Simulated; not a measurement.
## YAu: phonon calculation (part 1 of 2)

System: YAu (2 atoms in the cell).
Method: DFT PBEsol, scalar-relativistic, plane waves, PAW, no spin polarisation.

It belongs to a series of runs on one base structure; here: phonons by finite displacements.

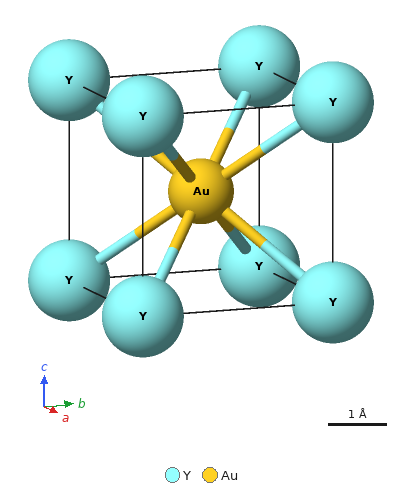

**Figure 1.** The structure (ball-and-stick view of the cell of the calculation, seen slightly off an axis). Near neighbours in the crystal (not all of them lie inside the picture): Y has 8 Au at 3.08 Å; Au has 8 Y at 3.08 Å.

Input:
```yaml
crystal:
  lattice:
    - [3.5525661966, 0.0, 0.0]
    - [0.0, 3.5525661966, 0.0]
    - [0.0, 0.0, 3.5525661966]
  atoms:
    - { symbol: "Y", position: [0.0, 0.0, 0.0] }
    - { symbol: Au, position: [0.5, 0.5, 0.5] }
basis:
  ecutwfc: 420
  ecutrho_ratio: 4
kpoints:
  mp_grid: { grid: [10, 10, 10] }
hamiltonian:
  xc: pbesol
scf:
  occupations: { method: gaussian, width: 0.15 }
output: {}
phonons:
  method: fd
  supercell: [2, 2, 2]
  qpath:
    path:
      - [[0.0, 0.0, 0.0], [0.0, 0.5, 0.0], [0.5, 0.5, 0.0], [0.0, 0.0, 0.0], [0.5, 0.5, 0.5], [0.0, 0.5, 0.0]]
      - [[0.5, 0.5, 0.5], [0.5, 0.5, 0.0]]
    npoints: 6
  temperatures: { t_min: 0, t_max: 1000, t_step: 100 }
```

Machine: 4 threads of Arm Neoverse V2, 24 GiB of memory available, shared host.

Run as:
```bash
dft run input.yaml --threads 4 --pin off --max-ram 8192MiB --backend cpu --events-out ev --progress --plain --runs-dir out
```

Output:
```
Engine: dft, aarch64-unknown-linux-gnu
Pseudopotentials: kind: paw
Pseudopotential: Y, paw, valence charge 11, recommended cutoff 420 eV (normal), Y.paw
Pseudopotential: Au, paw, valence charge 19, recommended cutoff 420 eV (normal), Au.paw
Functional definition: PBEsol
  exchange = pbesol_x
  correlation = pbesol_c
Crystal: 16 atoms, lattice volume = 358.688 Å³
Basis set: ecut = 420 eV, 6979 PW (Γ), exchange–correlation on 96×96×96 points (8 copies of the dense FFT grid, shifted against one another)
Bands: 146, of which v1, the nominal top of the filled ones, is band 120 counted from 1 (119 counted from 0)
Symmetry: 384 space group operations
k-points: 10 of 125
Non-local potential: Y, projectors of the file, l = 0: 3, l = 1: 2, l = 2: 2, l = 3: 1
Non-local potential: Au, projectors of the file, l = 0: 3, l = 1: 2, l = 2: 2, l = 3: 1
PAW form: soft (Blöchl's): semilocal exchange-correlation on the pseudo side does not see the compensation charge
PAW frozen core: Y, regenerated for the run's functional, and the local potential with it (the file was generated under x = pbe(κ = 0.804, μ = 0.2195149727645171), c = pbe(β = 0.06672455060314922))
PAW frozen core: Au, regenerated for the run's functional, and the local potential with it (the file was generated under x = pbe(κ = 0.804, μ = 0.2195149727645171), c = pbe(β = 0.06672455060314922))
PAW one-centre angular grid: Y, 590 points (default); XC on 64 Gauss nodes
PAW one-centre angular grid: Au, 590 points (default); XC on 64 Gauss nodes
Initial density: handed on by an earlier stage of this run
Initial wavefunctions: those handed on with the density
Functional: x = pbesol(κ = 0.804, μ = 0.12345679012345678), c = pbesol(β = 0.046)
SCF iter   1: F=—  HF=-134431.314148 eV  |F-HF|=—  |Δ(HF+E_count)|=         —  Δρ=2.60e-8  dr2=1.84e-12  ethr=1.00e-12  ⟨swp⟩=3.0  Hψ=3701  notcnv=0
preconditioner: auto → Kerker (q_TF=auto, 2.552 Å⁻¹)  [metal: Δε(μ)=0.026 eV  Ē_g=11.678 eV  σ=0.150 eV  W_gap=0.10  n_scr=92 (ndim 8)  ℏωp=24.8 eV  f_vac=0.000  D(μ)=7.28/eV (n_scr^D=32)]
SCF iter   2: F=-134431.314148 eV  HF=-134431.314148 eV  |F-HF|=2.91e-11  |Δ(HF+E_count)|=  8.73e-11  Δρ=1.72e-8  dr2=8.77e-13  ethr=1.00e-12  ⟨swp⟩=2.0  Hψ=2402  notcnv=0
SCF 1 converged in 2 iterations: F = -134431.314148 eV  dr2 = 8.77e-13
  greatest PAW one-centre occupation: 1.001 electrons in one spin orbital (limit 2), on the Au atom at site 15 (counted from 0), in its partial waves of l = 0
Crystal: 2 atoms, lattice volume = 44.836 Å³
Basis set: ecut = 420 eV, 895 PW (Γ), exchange–correlation on 48×48×48 points (8 copies of the dense FFT grid, shifted against one another)
Bands: 19, of which v1, the nominal top of the filled ones, is band 15 counted from 1 (14 counted from 0)
Symmetry: 48 space group operations
k-points: 56 of 1000
Initial density: read from a saved state, or passed on in memory by an earlier SCF of this step, an earlier step, the calling program or the single point that the run made first
Initial wavefunctions: pseudopotential atomic-orbital guess
iter 1 solved again at ethr=8.02e-9 eV; its pass at ethr=3.10e-3 eV (dr2=2.41e-6 eV) is discarded
SCF iter   1: F=—  HF=-16803.914298 eV  |F-HF|=—  |Δ(HF+E_count)|=         —  Δρ=6.22e-7  dr2=5.81e-11  ethr=8.02e-9  ⟨swp⟩=4.2  Hψ=7711  notcnv=0
eigensolver tolerance schedule: the retry pair's looser diagonalisation over-reported the residual by 41412.31 of it (diagonalisation noise at 0.12 of the residual, at the tolerance the schedule requests for it); recorded, not acted on — ethr = c·dr2/N_el stays at c = 1.0e-1
preconditioner: auto → Kerker (q_TF=auto, 2.552 Å⁻¹)  [metal: Δε(μ)=0.026 eV  Ē_g=12.073 eV  σ=0.150 eV  W_gap=0.10  n_scr=18 (ndim 8)  ℏωp=24.8 eV  f_vac=0.000  D(μ)=0.91/eV (n_scr^D=6)]
SCF iter   2: F=-16803.914268 eV  HF=-16803.914268 eV  |F-HF|=0.00e0  |Δ(HF+E_count)|=   2.92e-5  Δρ=2.74e-7  dr2=1.11e-11  ethr=1.00e-12  ⟨swp⟩=5.4  Hψ=3826  notcnv=0
SCF 2 converged in 2 iterations: F = -16803.914268 eV  dr2 = 1.11e-11
  greatest PAW one-centre occupation: 1.001 electrons in one spin orbital (limit 2), on the Au atom at site 1 (counted from 0), in its partial waves of l = 0
phonons: the bands overlap, so this run is a metal and interpolates without the dipole-dipole term. If the crystal is really an insulator or semiconductor, its LO-TO splitting is missing
Symmetry: 8 space group operations
k-points: 18 of 125 (time reversal used)
iter 1 solved again at ethr=1.75e-8 eV; its pass at ethr=3.10e-3 eV (dr2=4.20e-5 eV) is discarded
SCF iter   1: F=—  HF=-134431.313658 eV  |F-HF|=—  |Δ(HF+E_count)|=         —  Δρ=6.56e-5  dr2=5.73e-5  ethr=1.75e-8  ⟨swp⟩=2.8  Hψ=8909  notcnv=0  defer=18
SCF iter   2: F=—  HF=-134431.313408 eV  |F-HF|=—  |Δ(HF+E_count)|=   2.50e-4  Δρ=3.62e-5  dr2=2.12e-5  ethr=1.75e-8  ⟨swp⟩=1.9  Hψ=2643  notcnv=0  defer=18
SCF iter   3: F=—  HF=-134431.313412 eV  |F-HF|=—  |Δ(HF+E_count)|=   4.17e-6  Δρ=8.32e-6  dr2=1.50e-6  ethr=8.83e-9  ⟨swp⟩=2.1  Hψ=3526  notcnv=0  defer=18
SCF iter   4: F=—  HF=-134431.314131 eV  |F-HF|=—  |Δ(HF+E_count)|=   7.19e-4  Δρ=3.90e-6  dr2=5.95e-8  ethr=6.24e-10  ⟨swp⟩=2.0  Hψ=3457  notcnv=0  defer=18
SCF iter   5: F=—  HF=-134431.314131 eV  |F-HF|=—  |Δ(HF+E_count)|=   1.44e-8  Δρ=1.41e-6  dr2=5.06e-9  ethr=2.48e-11  ⟨swp⟩=2.0  Hψ=4237  notcnv=0  defer=18
SCF iter   6: F=—  HF=-134431.314131 eV  |F-HF|=—  |Δ(HF+E_count)|=  2.33e-10  Δρ=2.63e-7  dr2=5.46e-10  ethr=2.11e-12  ⟨swp⟩=2.0  Hψ=3544  notcnv=0  defer=18
SCF iter   7: F=—  HF=-134431.314131 eV  |F-HF|=—  |Δ(HF+E_count)|=  8.73e-11  Δρ=6.23e-8  dr2=2.42e-11  ethr=1.00e-12  ⟨swp⟩=1.4  Hψ=2407  notcnv=0  defer=18
SCF iter   8: F=-134431.314131 eV  HF=-134431.314131 eV  |F-HF|=0.00e0  |Δ(HF+E_count)|=  2.91e-11  Δρ=3.37e-8  dr2=6.06e-12  ethr=1.00e-12  ⟨swp⟩=5.3  Hψ=10234  notcnv=0
SCF 3 converged in 8 iterations: F = -134431.314131 eV  dr2 = 6.06e-12
iter 1 solved again at ethr=1.21e-7 eV; its pass at ethr=3.10e-3 eV (dr2=2.90e-4 eV) is discarded
SCF iter   1: F=—  HF=-134431.313658 eV  |F-HF|=—  |Δ(HF+E_count)|=         —  Δρ=1.29e-4  dr2=6.29e-5  ethr=1.21e-7  ⟨swp⟩=2.1  Hψ=9265  notcnv=0  defer=18
SCF iter   2: F=—  HF=-134431.313427 eV  |F-HF|=—  |Δ(HF+E_count)|=   2.31e-4  Δρ=6.99e-5  dr2=1.77e-5  ethr=2.62e-8  ⟨swp⟩=2.1  Hψ=3143  notcnv=0  defer=18
SCF iter   3: F=—  HF=-134431.314142 eV  |F-HF|=—  |Δ(HF+E_count)|=   7.15e-4  Δρ=6.00e-6  dr2=1.07e-7  ethr=7.38e-9  ⟨swp⟩=2.0  Hψ=3528  notcnv=0  defer=18
SCF iter   4: F=—  HF=-134431.314142 eV  |F-HF|=—  |Δ(HF+E_count)|=   8.38e-9  Δρ=1.41e-6  dr2=8.49e-9  ethr=4.44e-11  ⟨swp⟩=2.0  Hψ=4432  notcnv=0  defer=18
SCF iter   5: F=—  HF=-134431.314142 eV  |F-HF|=—  |Δ(HF+E_count)|=  6.40e-10  Δρ=4.74e-7  dr2=1.31e-9  ethr=3.54e-12  ⟨swp⟩=2.0  Hψ=3320  notcnv=0  defer=18
SCF iter   6: F=—  HF=-134431.314142 eV  |F-HF|=—  |Δ(HF+E_count)|=  1.75e-10  Δρ=2.08e-7  dr2=1.99e-10  ethr=1.00e-12  ⟨swp⟩=2.0  Hψ=3285  notcnv=0  defer=18
SCF iter   7: F=—  HF=-134431.314142 eV  |F-HF|=—  |Δ(HF+E_count)|=  5.82e-11  Δρ=4.74e-8  dr2=1.14e-11  ethr=1.00e-12  ⟨swp⟩=1.0  Hψ=2382  notcnv=0  defer=18
SCF iter   8: F=-134431.314142 eV  HF=-134431.314142 eV  |F-HF|=0.00e0  |Δ(HF+E_count)|=    0.00e0  Δρ=1.26e-8  dr2=6.22e-13  ethr=1.00e-12  ⟨swp⟩=5.3  Hψ=9777  notcnv=0
SCF 4 converged in 8 iterations: F = -134431.314142 eV  dr2 = 6.22e-13
  greatest PAW one-centre occupation: 1.001 electrons in one spin orbital (limit 2), on the Au atom at site 9 (counted from 0), in its partial waves of l = 0
SCF converged after 2 iterations
Free energy (F): -134431.314148 eV
Harris-Foulkes:  -134431.314148 eV  (|F-HF|=2.91e-11)
Internal energy: -134431.232230 eV  (E = F + TS)
E sigma→0 (E₀):  -134431.273189 eV
Entropy (-TS):   -0.081918 eV (-5.120 meV/atom)
Fermi energy:    15.105328 eV
--- Per-component energies (eV) ---
  E_band       = -3090.948792
  E_kinetic    = 7284.138263
  E_local      = -22182.625485  (includes V_loc(G=0)·N_el)
  E_nonlocal   = 1004.704524
  E_hartree    = 8970.035160
  E_xc         = -3201.147373
  E_vxc        = -3801.539244  (∫ρ·V_xc dr)
  E_paw        = -98702.338642  (= ΣΔE_a)
  E_vpaw       = -3335.707996  (= ΣTr[D̂ρ^β])
  E_aug_tail   = 0.010781  (compensation charges beyond the density's cutoff)
  E_ewald      = -27607.675472
  E_core_change = 3.666015  (= ΣΔE_core)
  E_smearing   = -0.081918  (= −TS)
  E_closure    = -0.000000  (closes the sum)
  Σ components = -134431.314148   (vs F -134431.314148, Δ=0.00e0)
--- Forces (eV/Å), atoms counted from 1 ---
  atom   1  Y     -0.00000000    -0.00000000    -0.00000000
  atom   2  Au     0.00000000    -0.00000000    -0.00000000
  atom   3  Y     -0.00000000    -0.00000000    -0.00000000
  atom   4  Au     0.00000000    -0.00000000     0.00000000
  atom   5  Y      0.00000000    -0.00000000    -0.00000000
  atom   6  Au     0.00000000    -0.00000000     0.00000000
  atom   7  Y      0.00000000    -0.00000000     0.00000000
  atom   8  Au     0.00000000    -0.00000000    -0.00000000
  atom   9  Y      0.00000000     0.00000000     0.00000000
  atom  10  Au     0.00000000    -0.00000000    -0.00000000
  atom  11  Y      0.00000000     0.00000000     0.00000000
  atom  12  Au     0.00000000    -0.00000000     0.00000000
  atom  13  Y      0.00000000     0.00000000     0.00000000
  atom  14  Au     0.00000000    -0.00000000    -0.00000000
  atom  15  Y      0.00000000     0.00000000     0.00000000
  atom  16  Au     0.00000000    -0.00000000    -0.00000000
  max |Σ_I F_I| component: 6.52e-28 eV/Å
--- Band table (eV; the first three rows and the last of 10) ---
```

Cost: the PBEsol phonon run behind this took 41 s of wall time on 4 threads of Arm Neoverse V2. The machine was shared, and the program was a development build.
